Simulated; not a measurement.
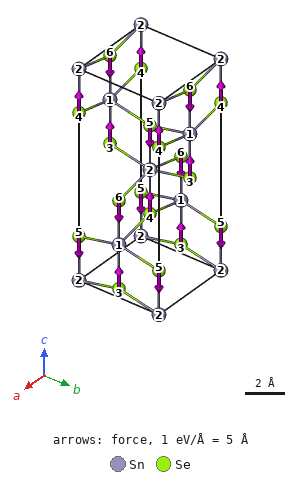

Starting geometry of crystalline SnSe2 (built on the anatase type) with the computed forces as purple arrows. Style: ball-and-stick. Shown: the conventional cell (2 times the calculation's cell), from a free direction. Lengths and directions refer to the drawn axes.

Level of theory: DFT, PBE, plane waves, PAW. Settings: plane-wave cutoff 420 eV; k-point mesh 6 × 6 × 6; occupations fermi dirac; smearing width 0.02 eV; no spin polarisation; cell and atoms relaxed; force threshold 0.005 eV/Å.

> Is this structure relaxed? If not, where do the atoms go?

It isn't relaxed: the largest force vector, on Se atoms, is 0.29 eV/Å. Measured relative to the changing cell, the final displacements run against the starting forces (cosine between the two patterns −1.00). The energy falls by 59.1 meV per atom in 7 accepted moves (8 points after the start). The largest force component goes from 0.29 to 0.0026 eV/Å. The pressure goes from 2.09 to 0.01 GPa. The SCF was repeated once at an unchanged geometry on a basis and grid sized afresh for the cell, which shifted the energy by 0.4 meV per atom at most. The largest moves relative to the cell, 0.23 Å, are those of Se3, Se4, Se5 and Se6. Se6 goes along +c. Sn stays in place. Cell: a = b 5.266 → 5.694 Å (+8.1 %), c 13.218 → 11.256 Å (−14.8 %). Volume −0.4 %. Among the contacts that change: Sn1–Se3 2.749 → 2.569 Å, Sn1–Se4 2.691 → 2.858 Å. Bond angles that change, for instance: Sn2–Se6–Sn2 156.2° → 170.2°, Se3–Sn2–Se3 156.2° → 170.2°, Sn1–Se6–Sn2 101.9° → 94.9°. The space group stays I4_1/amd (No. 141).

Cost: the PBE relaxation behind this (6 atoms in its input) needed 46 s (wall time) on 2 threads of AMD EPYC 7R13 (Zen 3), with a peak memory of 0.64 GiB. Launch command: `dft run input.yaml --threads 2 --pin off --max-ram 20275MiB --backend cpu --events-out ev --progress --plain --runs-dir out`. The host was shared with other jobs. The program was a development build.
